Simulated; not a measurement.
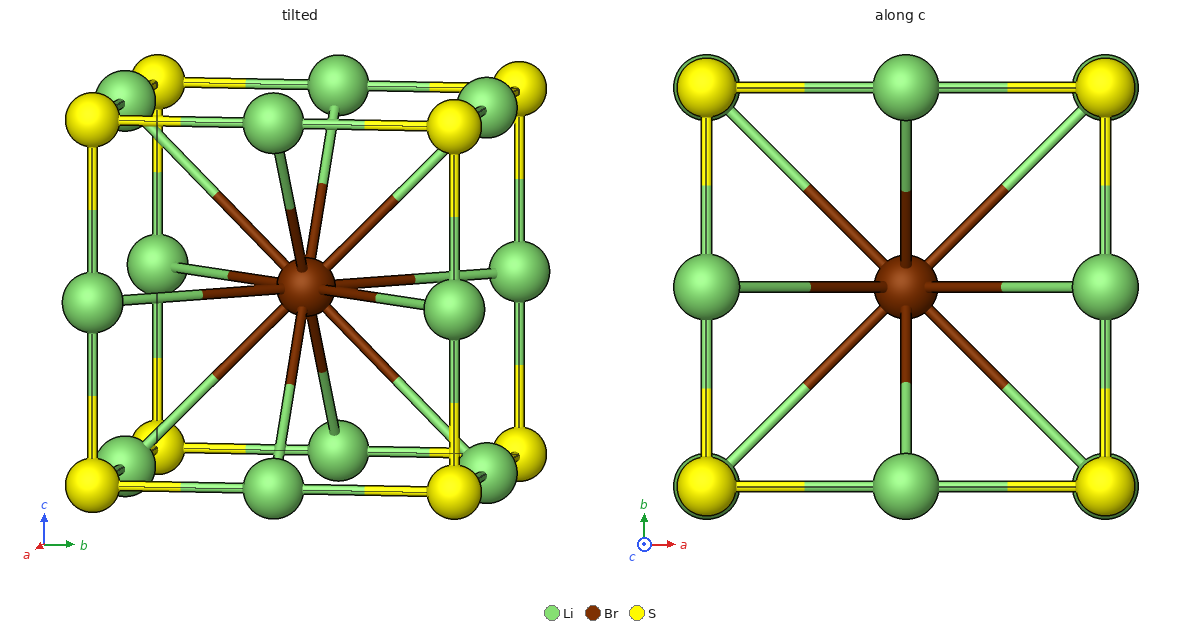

Shown here is a ball-and-stick view of the crystal, taken slightly off an axis and along the c axis. The conventional unit cell is outlined; an atom on or near a face, edge or corner is repeated at each equivalent position. Cell: a = 4.32 Å, b = 4.32 Å, c = 4.32 Å, α = 90.00°, β = 90.00°, γ = 90.00°.

Where the cell comes from: a generated cell, made by putting these elements into a known structure type (the compound may or may not exist in this form). No relaxation was applied. A calculation with the program used it as input.

Q: Give a description of the structure.

A: The stoichiometry is Li3SBr. The atoms follow space group Pm-3m (No. 221); the Bravais lattice is primitive cubic. The structure is of the kind named cubic antiperovskite. Cell content 3 Li, 1 S, 1 Br; Z = 1. Li is coordinated by four Br and two S in a distorted octahedral arrangement (about 3.1 Å to Br, 2.2 Å to S). Around each Br lie twelve Li in a cuboctahedral arrangement at about 3.1 Å. The neighbours of S are six Li in an octahedral arrangement at about 2.2 Å. The bonds build a three-dimensional framework.

Run with an electronic-structure code, DFT, PAW plane waves, r2SCAN and these settings: an energy cutoff of 500 eV, a 6×6×6 k-point grid, Fermi-Dirac smearing of 0.1 eV, no spin polarisation.

Q: Does it come out as a metal, or with a gap?

A: An insulator at this level, with a gap of 4.18 eV on the k-mesh.

Q: State the Bader charges by element.

A: Li +0.88 e; S -1.74 e; Br -0.92 e.

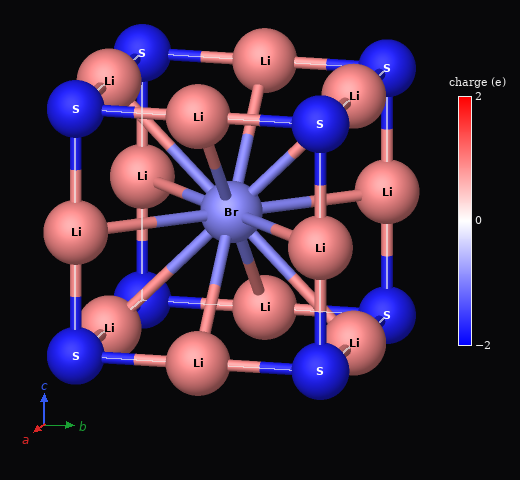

The atoms coloured by those charges. The run's cell of 5 atoms is drawn.

Q: Has the structure come to rest?

A: No. All forces vanish to within 0.01 eV/Å. The pressure is 9.3 GPa, so the cell would expand.

The run behind this (5 atoms in its input) took 29 s (wall time) on one thread (processor not recorded). The program was a development build.
